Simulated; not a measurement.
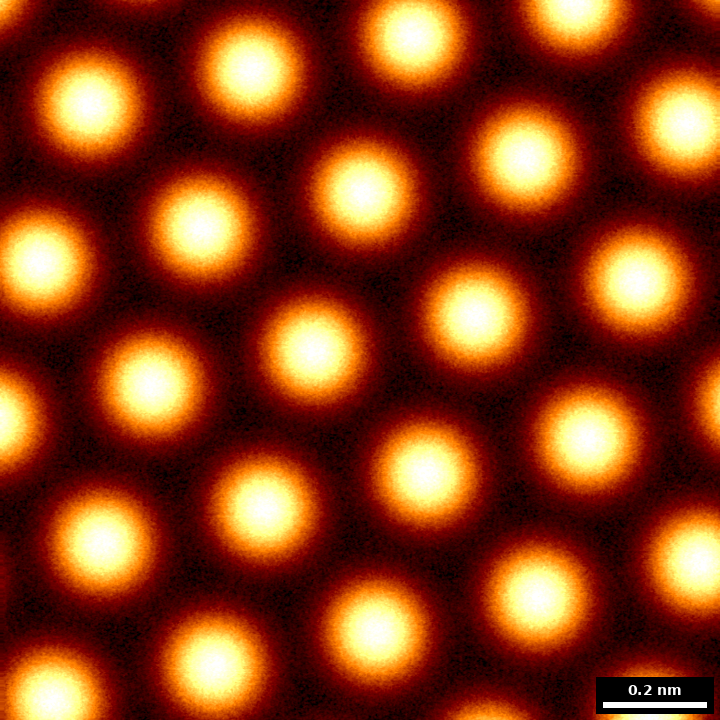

HAADF-like image of Lu (Im-3m, No. 229) along [111]. Simulation: incoherent imaging, intensity Z^1.7 per atom, probe width 1.30 Å, thin sample. The probe carries 25 % of its weight in a tail 2.5 times as wide. The display is stretched by a gamma of 0.65; percentages refer to the linear signal. Shot noise and a slight drift were added. Atomic positions: coordinates from a relaxation with the program, DFT, revPBE, plane waves (420 eV) with PAW, scalar-relativistic; the starting structure was generated, so it need not be a known form of this composition.

Question: What can be read from this image?

Answer: The columns repeat on a hexagonal net with a repeat of 3.22 Å (plane group p6mm). All columns are alike (Lu). The shortest distance between visible columns is 3.22 Å in projection. Along the beam the structure repeats every 3.42 Å (by the cell; the image doesn't show it).

Timing: the revPBE relaxation behind this took 4.3 s of wall time on 2 threads of Arm Neoverse V1. The host was shared, so the time is rough. The program was a development build.
